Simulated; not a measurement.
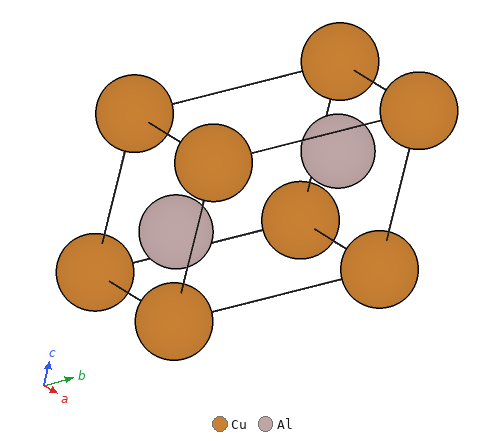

Spheres-only model, viewed slightly off an axis. The simulation cell is drawn as a box.

```xyz
3
Lattice="0.0000 2.9133 2.9133 2.9133 0.0000 2.9133 2.9133 2.9133 0.0000" Properties=species:S:1:pos:R:3 pbc="T T T"
Cu    0.0000    0.0000    0.0000
Al    1.4567    1.4567    1.4567
Al    4.3700    4.3700    4.3700
```

Setup: unnamed code, DFT, PAW plane waves, LDA; an energy cutoff of 420 eV, a 10×10×10 sampling of the Brillouin zone, Fermi-Dirac smearing of 0.018 eV, no spin polarisation.

### What net charge does each kind of atom have (Bader)?

Al +1.17 e; Cu -2.33 e.

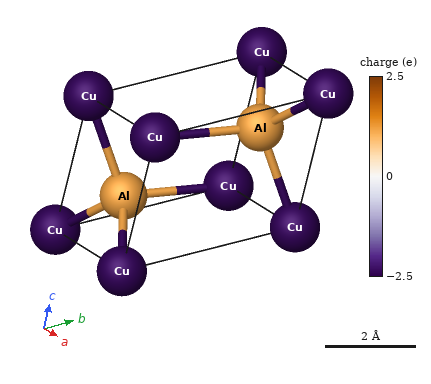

The atoms coloured by those charges.

The structure is a generated cell, made by putting these elements into a known structure type (the compound may or may not exist in this form); no relaxation was done. A calculation with the program used it as input.

At this level of theory the cell isn't at rest (stretched, at -8 GPa), so its distances can differ from those at equilibrium, the more so the softer the solid.

Timing: the run behind this (3 atoms in its input) took 28 s of wall time on one thread (processor not recorded). The program was a development build.
